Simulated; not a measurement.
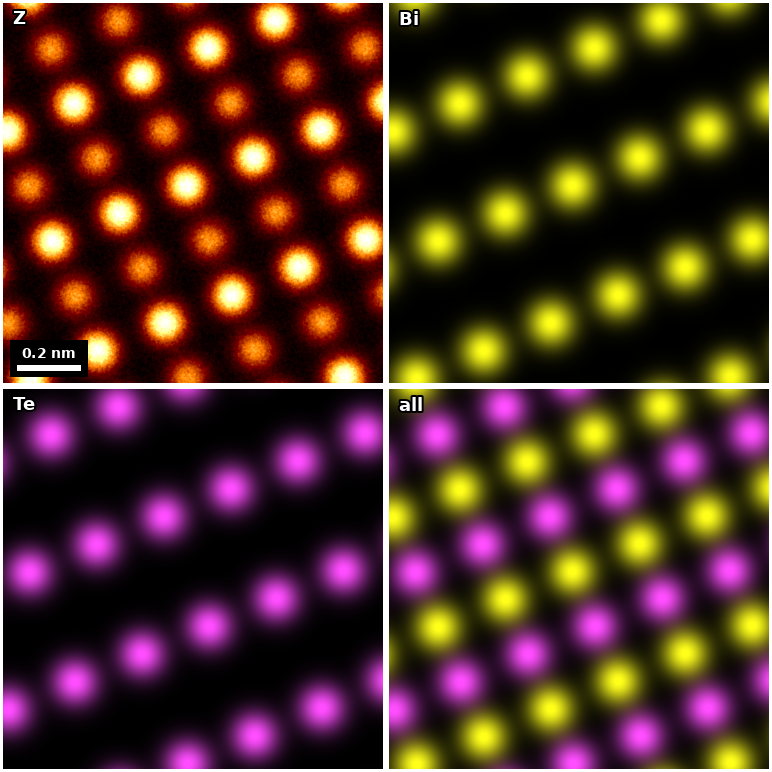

A crystal along [211]. Panel Z: Simulated incoherent Z contrast: every atom adds Z^1.6 spread by a probe of 0.90 Å full width; channelling and multiple scattering are left out. The display is stretched by a gamma of 0.8; percentages refer to the linear signal. Shot noise was added. The other panels are simulated element maps (the number of atoms of one element along the beam, blurred by 1.2 Å; each on its own scale, no channelling); the last overlays them.

Which columns does each element occupy?

Answer. The projected cell (2.30 × 3.75 Å, 90°) holds 2 columns: 1 of Bi and 1 of Te. No column is shared by two of the mapped elements. The brightest columns of the Z-contrast image hold Bi.

The crystal is BiTe (Fm-3m, No. 225). Model: the geometry given to an electronic-structure calculation, possibly off equilibrium.

The PBEsol single point behind this (2 atoms in its input) took 1.5 s of wall time on 4 threads (processor not recorded). The program was a development build.
